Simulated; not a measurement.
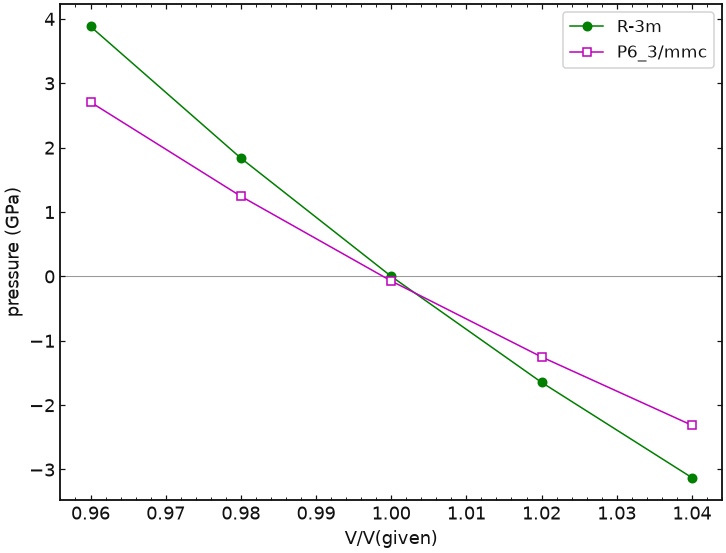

Figure. Pressure against V/V(given), with one curve for each structure, for ThSb.

Settings that differ: R-3m: k mesh 8×8×8; P6_3/mmc: k mesh 8×8×4; V(given) differs: R-3m 31.18 Å³/atom, P6_3/mmc 38.61 Å³/atom.

The fitted equilibrium volumes, smallest first, are R-3m 31.18, P6_3/mmc 38.57 Å³/atom. The fitted bulk moduli, smallest first, are P6_3/mmc 62.6, R-3m 86.8 GPa. For R-3m, the pressure falls from 3.881 GPa at V/V(given) 0.96 to −3.127 GPa at 1.04, and changes sign near 1.00. For P6_3/mmc, the pressure falls from 2.706 GPa at V/V(given) 0.96 to −2.313 GPa at 1.04, and changes sign near 1.00.

Calculation: plane-wave density functional theory, PAW datasets, Gaussian smearing 0.05 eV: equation of state, the given cell scaled in volume with shape and atoms relaxed at each volume; third-order Birch-Murnaghan fit. Level: PBEsol, no spin polarisation.

- PAW set: soft_2
- wave cutoff: 420 eV

One of the inputs:
```
crystal:
  lattice:
    - [5.2724799782, 0.0, 0.0]
    - [-2.6362399891, 4.5661016021, 0.0]
    - [0.0, 0.0, 6.159121604]
  atoms:
    - { symbol: Th, position: [0.6666666667, 0.3333333333, 0.0626] }
    - { symbol: Th, position: [0.3333333333, 0.6666666667, 0.5626] }
    - { symbol: Sb, position: [0.6666666667, 0.3333333333, 0.5626] }
    - { symbol: Sb, position: [0.3333333333, 0.6666666667, 0.0626] }
basis:
  ecutwfc: 420
  ecutrho_ratio: 4
kpoints:
  mp_grid: { grid: [8, 8, 4] }
hamiltonian:
  xc: pbesol
scf:
  occupations: { method: gaussian, width: 0.05 }
output:
  forces: true
  stress: true
  eigenvalues: true
relax:
  f_tol: 0.01
  max_steps: 40
  cell: { stress_tol: 0.1, fix: [volume] }
```

Command:
```bash
dft run input.yaml --threads 4 --pin off --max-ram 4096MiB --backend cpu --events-out ev --progress --plain --runs-dir out
```

Wall time of the runs with 2 to 4 atoms in the input, where recorded: PBEsol fixed-volume relaxation (8 runs), 2.4 to 16 s each; PBEsol single point (2 runs), 5.2 to 20 s each. They ran on 4 threads (processor not recorded). Each time covers all that its run computed. The program was a development build.
